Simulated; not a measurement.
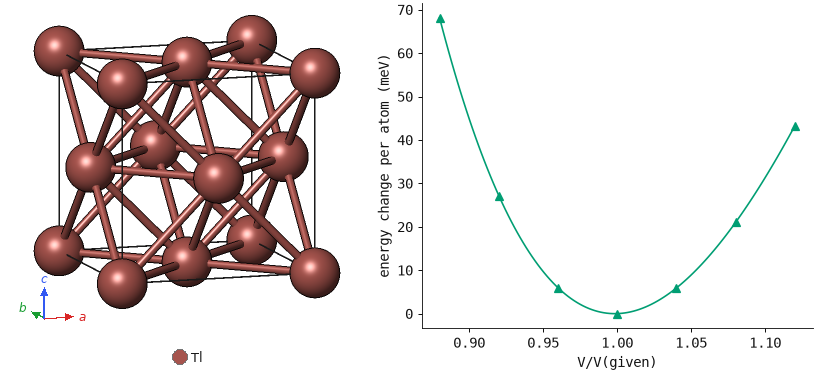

The plot gives the computed energy change per atom against V/V(given) for Tl, space group Fm-3m (No. 225). The conventional cell is drawn beside the plot.

Cell as given: a = 3.372 Å, b = 3.372 Å, c = 3.372 Å, α = 60.00°, β = 60.00°, γ = 60.00°; 1 atom.

Method: plane-wave DFT, scalar-relativistic PAW made under PBE with cores redone for the functional, no dispersion; the given relaxed cell is scaled uniformly, energy at zero smearing counts from the unscaled cell, pressure at the given Fermi-Dirac smearing is positive in compression. Level: LDA, no spin polarisation.

- wave cutoff: 420 eV
- smearing width: 0.1 eV
- k mesh: 13×13×13

V(given) is 27.12 Å³/atom.

This calculation gives: equilibrium volume 27.08 Å³/atom and bulk modulus 43.9 GPa.

Now the level changes from LDA to PBEsol, each curve being scaled from that level's own relaxed cell. Predict the effect.

The equilibrium volume rises from 27.08 to 28.37 Å³/atom (+4.8 %) and the bulk modulus falls from 43.9 to 37.4 GPa (−15 %).

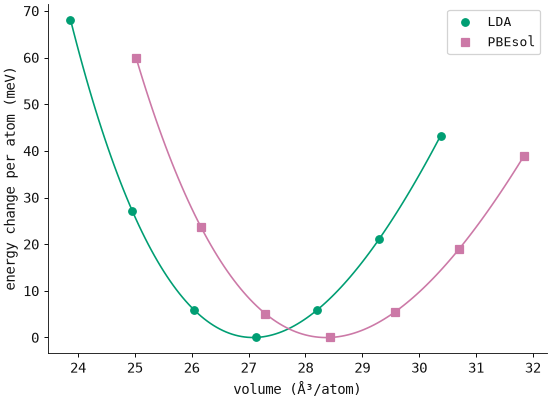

The two results together.

V0 and the bulk modulus come from third-order Birch–Murnaghan fits.

Cost: 14 timed runs behind this needed 0.66 to 1.1 s of wall time each (median 0.84 s), on 2 threads of Arm Neoverse V1 or Intel Xeon Platinum 8488C (Sapphire Rapids). Launch command of the longest: `dft run input.yaml --threads 2 --pin off --max-ram 5120MiB --backend cpu --events-out ev --progress --plain --runs-dir out`. The hosts were shared, and the program was a development build.
